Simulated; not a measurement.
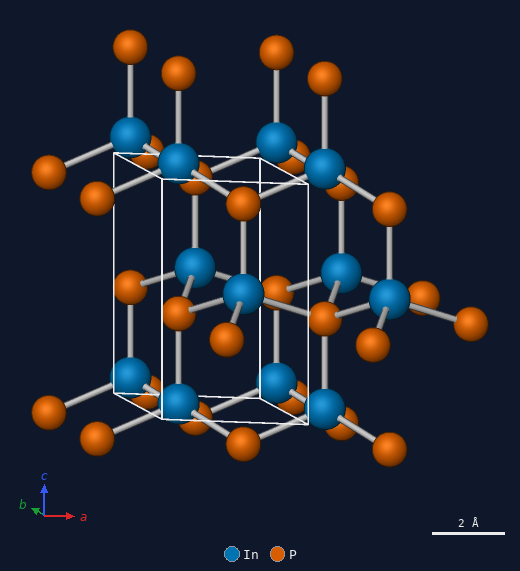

The starting point is crystalline InP (built on the wurtzite type) at its r2SCAN-relaxed geometry. The picture is a ball-and-stick view of the cell of the calculation, repeated 2 × 2 × 1 with one cell outlined, seen slightly off an axis.

These are results of DFT, HSE06, plane waves, PAW, not measurements. Settings: plane-wave cutoff 420 eV; k-point mesh 6 × 6 × 4; occupations fixed; no spin polarisation.

The variant: All lengths are scaled by −4.0 % (volume −11.5 %). The atoms were relaxed with r2SCAN under that strain, and this is a single point on that geometry.

### Predict the response.

It costs 86.9 meV per atom. The pressure goes from −0.2 to 10.7 GPa. The principal stresses (compression positive) are 10.9 GPa along c and 10.7 GPa across it. The forces stay under 0.01 eV/Å. The band gap goes from 1.42 to 2.17 eV. Near-neighbour distances before and after: In–P 2.558 → 2.455 Å. The space group stays P6_3mc (No. 186).

The changed structure in the same view:

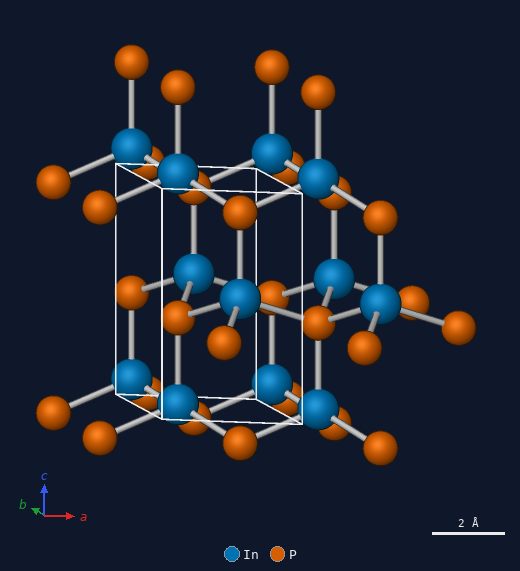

Cost: of two timed runs behind this (HSE06 single point; inputs of 4 atoms), the shorter took 82 s of wall time and the longer 87 s, on 2 threads (processor not recorded). Launch command: `dft run input.yaml --threads 2 --pin off --max-ram 2211MiB --backend cpu --events-out ev --progress --plain --runs-dir out`. The program was a development build.
